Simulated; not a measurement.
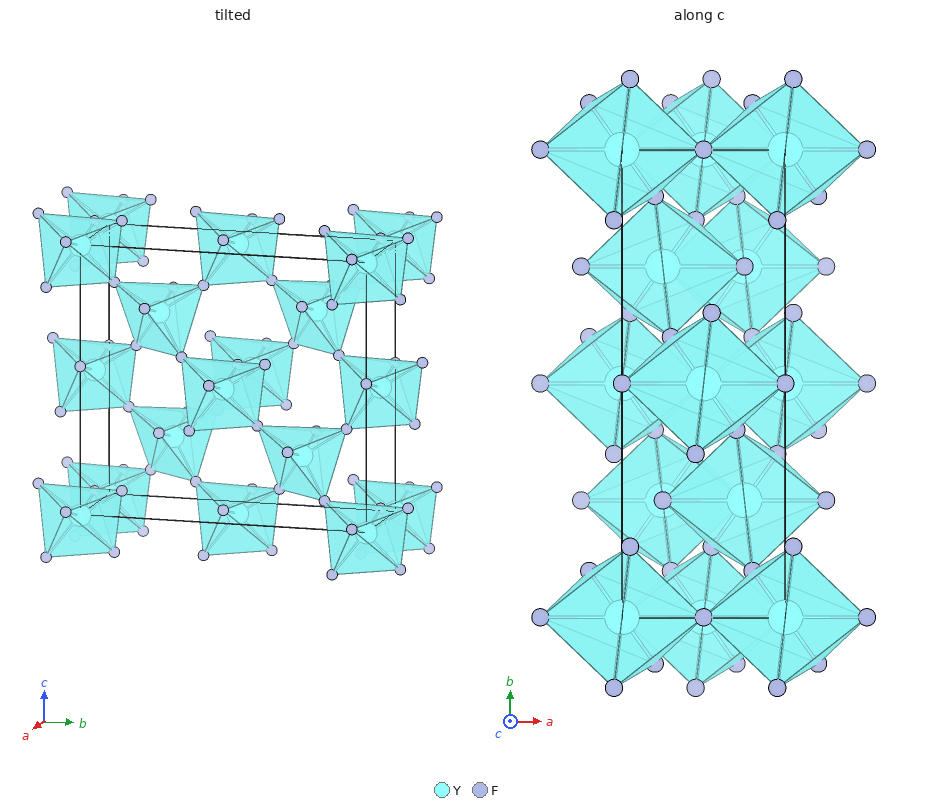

The figure gives a polyhedral picture of the atoms, viewed slightly off an axis and along the c axis. The lines enclose the conventional unit cell; boundary atoms appear with their images. Some neighbours outside the box are added. Cell: a = 4.24 Å, b = 12.13 Å, c = 11.26 Å, α = 90.00°, β = 90.00°, γ = 90.00°.

The cell started as a structure type filled with these elements by a generator (whether the compound takes this form wasn't checked). Earlier steps of the study may have refined or changed the cell and positions. An electronic-structure calculation with the program was run on it.

**Summary of the structure:**

Chemical formula YF3. The space group is Fdd2 (No. 43); the lattice is face-centred orthorhombic. Atoms per cell: 32 (8 Y, 24 F). The polyhedra are YF6 trigonal prisms; they share corners. Each Y atom is coordinated by six F in a distorted trigonal prismatic arrangement at about 2.2 Å. Each F has two Y in a bent arrangement at about 2.2 Å. The bonds build a three-dimensional framework.

The calculation used DFT PBE, scalar-relativistic, plane waves, PAW, with an energy cutoff of 420 eV, k-points about 0.28 Å⁻¹ apart, Gaussian smearing of 0.02 eV, no spin polarisation.

**What is the electronic character?**

An insulator at this level, with a gap of 6.83 eV, indirect.

**Give the Bader charge of each element.**

Y +2.37 e; F -0.79 e.

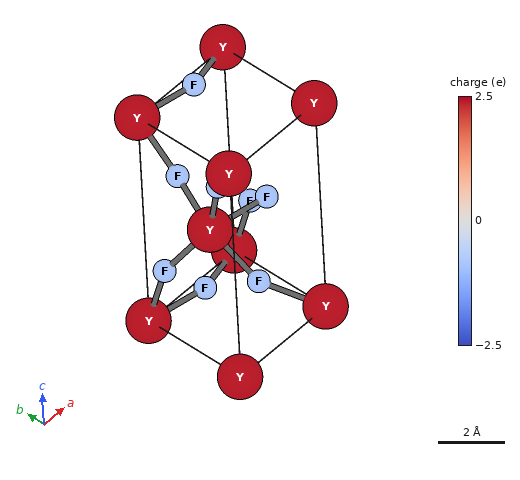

The atoms coloured by those charges. The run's cell of 8 atoms is drawn in a reduced setting, so axes and origin can differ from the first picture.

**Is this an equilibrium geometry for the method given?**

Yes. The largest force is 0.01 eV/Å. The pressure is 0.0 GPa, close to zero.

Cost: the PBE single point behind this (8 atoms in its input) took 3.9 min of wall time on one thread of Arm Neoverse V1, with a peak memory of 0.8 GiB. Command: `dft run input.yaml --threads 1 --pin off --max-ram 2560MiB --backend cpu --events-out ev --progress --plain --runs-dir out`. The host was shared with other jobs. The program was a development build.
